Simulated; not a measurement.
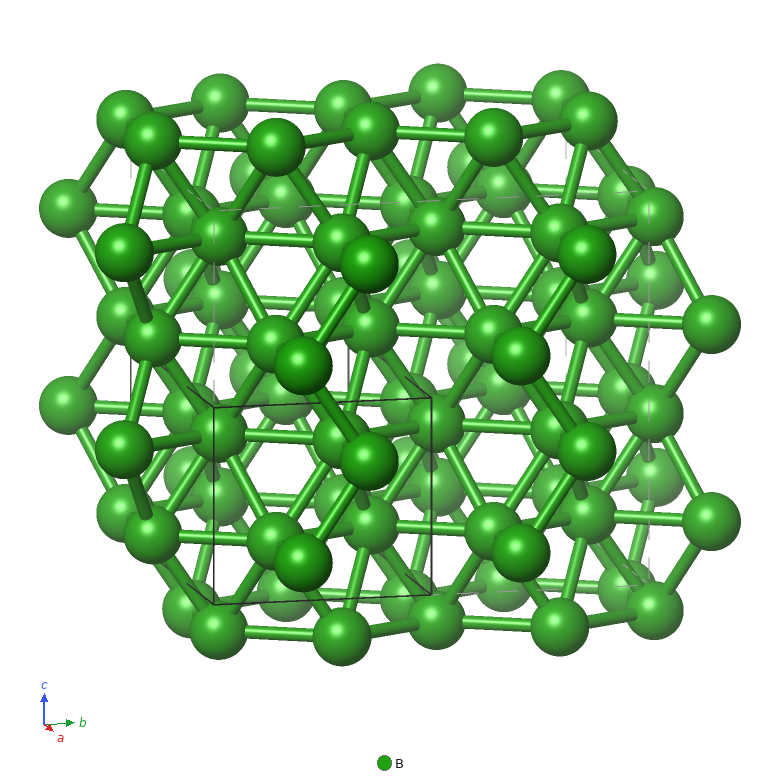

The compound is B (space group Cmcm, No. 63), taken as the end point of a relaxation with DFT PBE, scalar-relativistic, plane waves, PAW; the starting structure was generated, so it need not be a known form of this composition.

Bonds are taken as B–B below 2.1 Å; no other contact counts. Atoms with one bond or none are removed and atoms with two bonds are replaced by edges, until no such atom is left.

What kind of net remains, and which atoms are its nodes?

A uninodal 7-connected, three-periodic net: B is a 7-connected node.

Is the net interpenetrated?

It is a single net, without interpenetration.

Give the first four terms of the coordination sequence (nodes one, two, three … edges away).

B: 7, 22, 49, 84.

The simplified net, drawn on the atoms' positions. Nodes are coloured by element. Short stubs are edges that leave the cut-out.

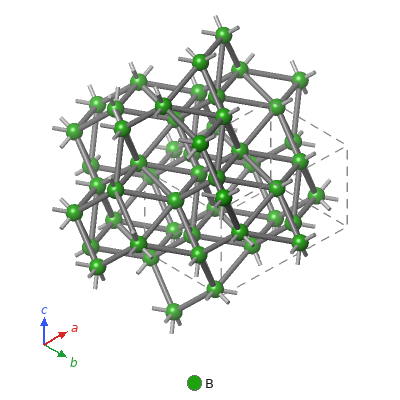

Timing: the PBE cell relaxation behind this (4 atoms in its input) took 37 s (wall time) on one thread (processor not recorded). The program was a development build.
